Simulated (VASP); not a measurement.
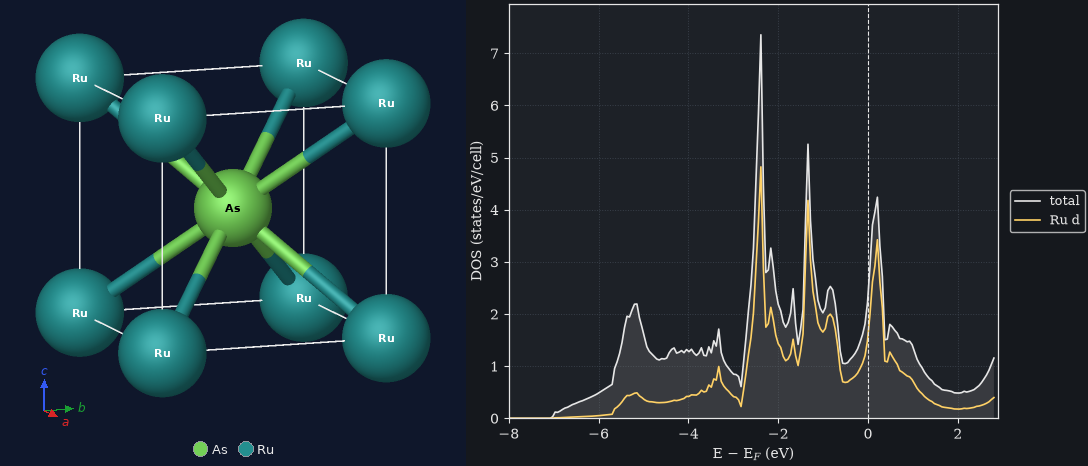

Density of states, beside the structure. Energies are counted from the Fermi level. The partial curves are projected inside the PAW spheres; the rest of the total lies in parts that aren't drawn and between the spheres.

System: CsCl-type RuAs, space group Pm-3m (No. 221), 2 atoms in the cell.

```xyz
2
Lattice="3.2321 0.0000 0.0000 0.0000 3.2321 0.0000 0.0000 0.0000 3.2321" Properties=species:S:1:pos:R:3 pbc="T T T"
As    1.6160    1.6160    1.6160
Ru    0.0000    0.0000    0.0000
```

Computed with VASP: LDA, VASP PAW LDA potentials, release 64 (As, Ru_pv), no spin polarisation, no spin-orbit coupling, 10×10×10 k mesh in the self-consistent step, 520 eV cutoff, Fermi-Dirac smearing of 0.1 eV.

Metal or insulator, and how many states lie at the Fermi level?

Answer. It is a metal. The density of states is about 2.5 per eV and cell at the Fermi level (mean within 0.1 eV) and changes fast nearby: within 0.3 eV it runs from 1.2 to 4.2 per eV and cell.

Where is the tallest peak in the window, and which states make it?

Answer. The tallest peak in the window is at −2.4 eV; by projected weight it is Ru d (85 %).

The density of states was taken on a 15×15×15 mesh. Spin-orbit coupling is left out, which matters for As. The cell was built by a generator and needn't be a form met in nature. The cell was built from a pattern and not relaxed, so its bond lengths can be off.

Timing: the VASP run behind this (2 atoms in its input) took 17 s (wall time) on one MPI rank of Intel Xeon Platinum 8559C (Emerald Rapids). Command: `mpirun -np 1 vasp_std > vasp.out`. The host was shared with other jobs.
